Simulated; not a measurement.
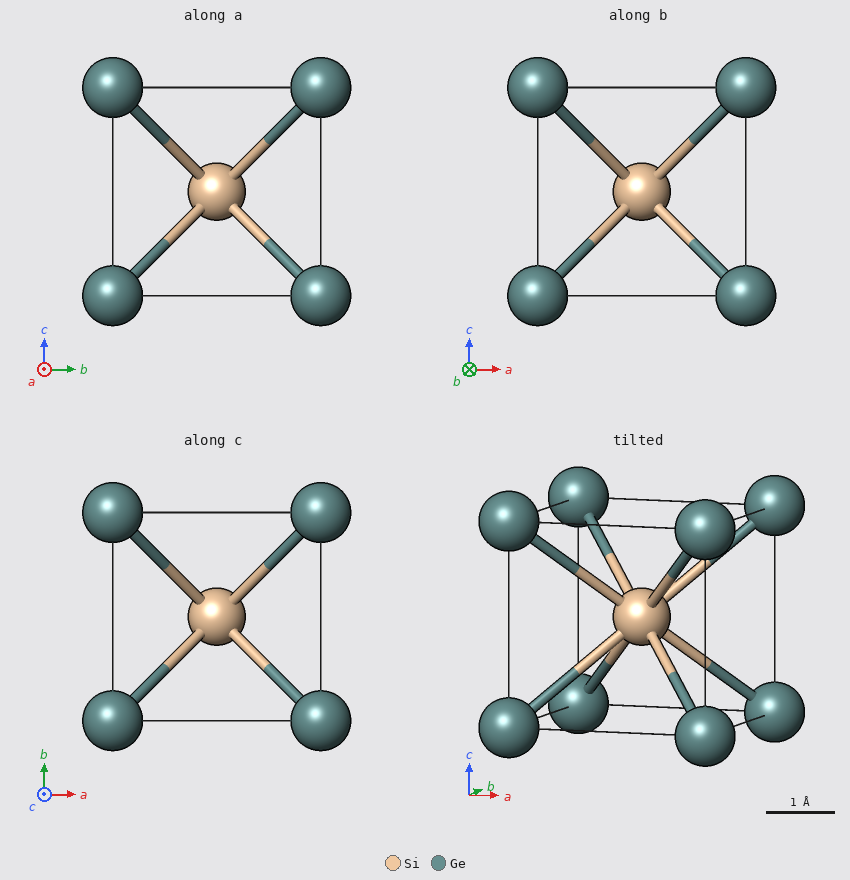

Structure drawing (ball-and-stick), viewed along the a axis, along the b axis, along the c axis and slightly off an axis. The box is the conventional unit cell; atoms on or close to its faces, edges and corners are drawn wherever they repeat.

Lattice parameters: a = 3.077 Å, b = 3.077 Å, c = 3.077 Å, α = 90.00°, β = 90.00°, γ = 90.00°. Put a along x and b in the xy plane.

### Give the structure in the form of a POSCAR file.

```
Si Ge
1.0
     3.077    0.000    0.000
     0.000    3.077    0.000
     0.000    0.000    3.077
Si Ge
1 1
Direct
  0.5000 0.5000 0.5000
  0.0000 0.0000 0.0000
```

The model is a generated cell, made by putting these elements into a known structure type (the compound may or may not exist in this form); its atoms and cell weren't optimised. A calculation with the program used it as input.

At this level of theory the cell isn't at rest (compressed, at 29 GPa), so its distances can differ from those at equilibrium, the more so the softer the solid.

The run behind this (2 atoms in its input) took 16 s of wall time on one thread (processor not recorded). The program was a development build.
